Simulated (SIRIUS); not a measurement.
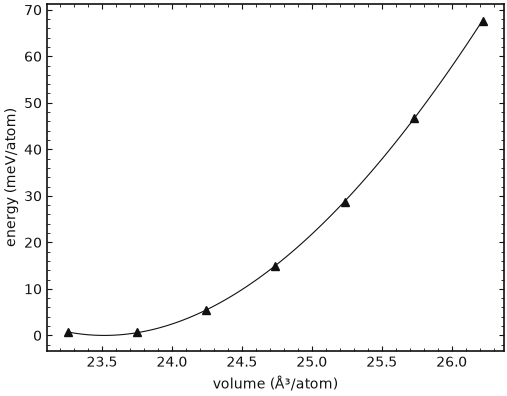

**Figure.** Energy against volume for Hf, space group Pm-3m (No. 221).

A third-order Birch–Murnaghan fit gives V0 = 23.52 Å³/atom, B0 = 80.9 GPa and B′ = 3.0. The energy rises from 0.65 meV/atom at volume 23.25 Å³/atom to 67.69 meV/atom at 26.22 Å³/atom.

Computed with SIRIUS 7.12.0: all-electron LAPW DFT, no spin polarisation; energies at scaled volumes of the given cell, shape and fractions fixed, counted from the fit's minimum, third-order Birch-Murnaghan fit. Level: PBEsol.

k mesh 9×9×9; occupations Fermi–Dirac; smearing width 0.05 eV; potentials all electron FP LAPW; program settings basis apw+lo standard, gk cutoff 3.47 1/bohr, pw cutoff 20 1/bohr.

Cell as given: a = 2.914 Å, b = 2.914 Å, c = 2.914 Å, α = 90.00°, β = 90.00°, γ = 90.00°; 1 atom.

Time and hardware: the PBEsol equation of state behind this took 3.9 min of wall time on one thread of Arm Neoverse V2. The host was shared with other jobs.
